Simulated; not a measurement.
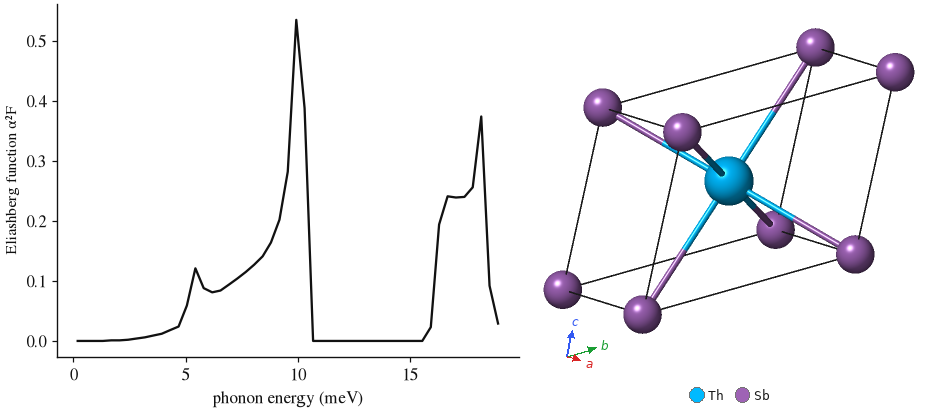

The picture above shows the Eliashberg function α²F against phonon energy for ThSb, space group Fm-3m (No. 225) (cell built by us, not taken from a database). The cell is drawn beside the plot.

Structure:
```xyz
2
Lattice="0.0000 3.1848 3.1848 3.1848 0.0000 3.1848 3.1848 3.1848 0.0000" Properties=species:S:1:pos:R:3 pbc="T T T"
Th    3.1848    3.1848    3.1848
Sb    0.0000    0.0000    0.0000
```

Computed with an electronic-structure code: plane-wave density functional theory, PAW datasets, Methfessel-Paxton smearing 0.2 eV: Eliashberg function alpha2F from a displaced supercell, averaged over each step of the axis. Level: PBE, no spin polarisation.

- PAW set: soft_2
- wave cutoff: 420 eV
- k mesh: 10×10×10
- supercell: (2, 2, 2)
- fine mesh: 20×20×20

> Where are the peaks of the Eliashberg function, and where does it end?

The strongest peak lies near 9.9 meV, with others near 5.4 and 18.2 meV; the spectrum ends near 19.1 meV.

Limits of the calculation: no spin-orbit coupling, which matters for these elements; not converged in the fine mesh; small supercell, couplings not converged in it.

The PBE phonon run behind this took 58 s of wall time on 8 threads of AMD EPYC 7R43 (Zen 3), with a peak memory of 3.5 GiB. The command was `dft run input.yaml --threads 8 --pin off --max-ram 15360MiB --backend cpu --events-out ev --progress --plain --runs-dir out`. The host was shared with other jobs. The program was a development build.
